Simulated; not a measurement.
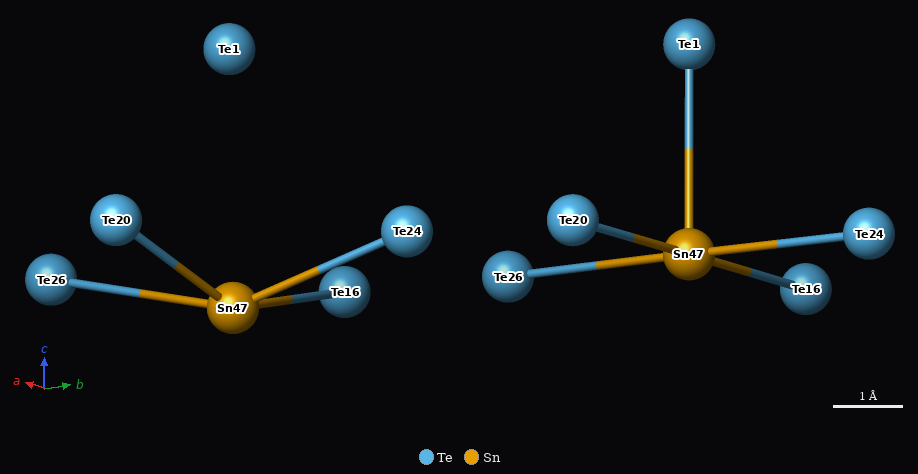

Two geometries of a defect cell of composition Te31Sn31, drawn at one scale. One is the start of a relaxation, the other its converged end. Style: ball-and-stick. Shown: the atoms within 4.2 Å of the atom that moves most (axes of the cell of the calculation (origin shifted)), from a free direction.

The calculation used DFT, PBEsol, PAW, plane waves. Set-up: plane-wave cutoff 420 eV; k-point mesh 1 × 1 × 1; mesh shifted by (0.25, 0.25, 0.25); collinear spin; atoms relaxed in a fixed cell; force threshold 0.03 eV/Å; at most 80 steps.

**Which one is relaxed?**

The left one is the relaxed one. The energy falls by 0.412 eV per cell of the calculation in 17 geometry steps. Largest force component: 0.33 eV/Å at the start, 0.02 eV/Å at the end. The forces were under the threshold at step 12 (counted from 0), but the run went on from there. The atom that moves furthest is Sn47 (0.91 Å roughly along [1 1 −3]). By element the largest moves are Sn 0.91 Å, Te 0.14 Å. The cell stays as it was. Near-neighbour distances that change, for instance: Te1–Sn47 3.124 → 3.931 Å, Te16–Sn47 3.171 → 3.452 Å, Te26–Sn47 3.141 → 3.419 Å, Te20–Sn47 3.172 → 3.021 Å. Bond angles that change, for instance: Te24–Sn47–Te26 179.2° → 148.9°, Te20–Sn47–Te26 90.2° → 86.9°, Te20–Sn47–Te24 89.2° → 91.8°. The program noted that the starting moments weren't kept.

Run time: the PBEsol relaxation behind this (62 atoms in its input) needed 30 s (wall time) on one NVIDIA GB200 GPU, with 8 threads of Arm Neoverse V2. The command was `dft run in.yaml --threads 8 --pin off --max-ram 118750MiB --runs-dir r --events-out ev --progress --plain --backend cuda --devices 0, --max-vram 170GiB`. The host was shared, and the program was a development build.
